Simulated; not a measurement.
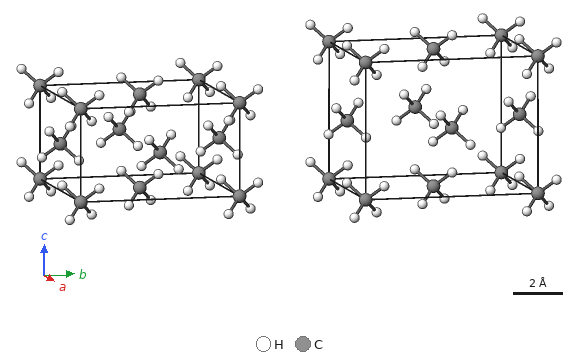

Two geometries of solid H4C (built on the Sn4Ir-68 type type), drawn at one scale. One is the start of a relaxation, the other its converged end. The picture is a ball-and-stick view of the conventional cell (2 times the calculation's cell), seen slightly off an axis. Lengths and directions refer to the drawn axes.

The calculation used DFT, r2SCAN+rVV10, plane waves, PAW. Settings: plane-wave cutoff 500 eV; k-point mesh 6 × 6 × 4; occupations fermi dirac; smearing width 0.03 eV; no spin polarisation; cell and atoms relaxed; force threshold 0.01 eV/Å; at most 120 steps.

**Which of the two is the end point?**

The left one is the relaxed one. The largest moves relative to the cell, 0.22 Å, are those of H atoms. C stays in place. The volume changes by −30.2 %, with a 6.076 → 6.763 Å (+11.3 %), b 7.339 → 6.764 Å (−7.8 %), c 5.726 → 3.894 Å (−32.0 %). Among the contacts that change: C–H 1.098 → 1.089 Å. The space group (tolerance 0.01 Å) goes from Ccce (No. 68) to P4_2/nmc (No. 137). Over 15 accepted moves (18 points after the start) the energy falls by 10.4 meV per atom. Largest force component: 0.18 eV/Å at the start, 0.001 eV/Å at the end. The pressure goes from −1.43 to 0.01 GPa. The line search rejected the trial step at point 11 of the run, counted from 0. The SCF was repeated twice at an unchanged geometry on a basis and grid sized afresh for the cell, which shifted the energy by 0.5 meV per atom at most. The run took 87 s on 4 threads of Arm Neoverse V1 (shared host), peak memory 0.8 GiB.
